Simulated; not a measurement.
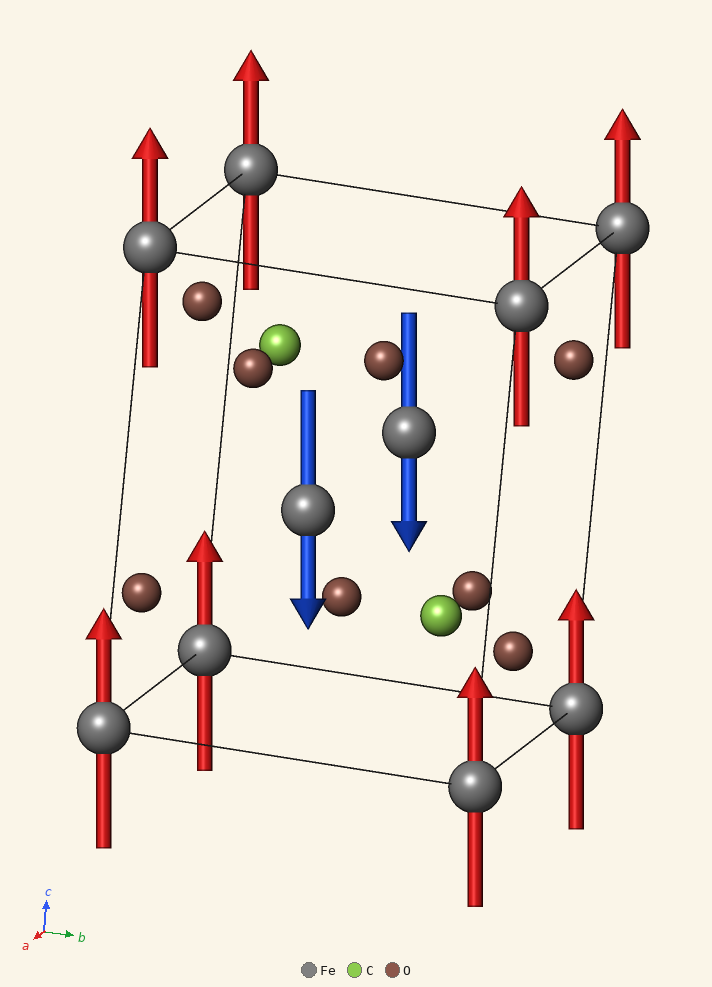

Spheres-only drawing of the structure, looking slightly off an axis. The cell (the run's own, in a reduced setting) is drawn as a box. Arrows are the site magnetic moments above 0.25 μB (those induced on non-metal atoms are left out); longer means larger, and red and blue are up and down (without spin-orbit coupling the axis itself is arbitrary).

This is the lowest state found for FeCO3. All computed values are from the program, DFT, PAW plane waves, PBE+U. Settings: cutoff 420 eV, k-points about 0.31 Å⁻¹ apart, tetrahedron occupations, U_eff = 5.98 eV on Fe d, collinear spins.

**How are the moments ordered?**

Antiferromagnetic (within this cell). Site moments: 1 Fe +3.4 μB and 1 Fe −3.4 μB. The net spin moment of the whole cell is 0.0 μB.

The picture shows a known structure type with the cell strained and the atoms shaken on purpose; the geometry isn't optimised. It went into a calculation with the program.

The run behind this (10 atoms in its input) needed 76 s of wall time on 2 threads (processor not recorded). The program was a development build.
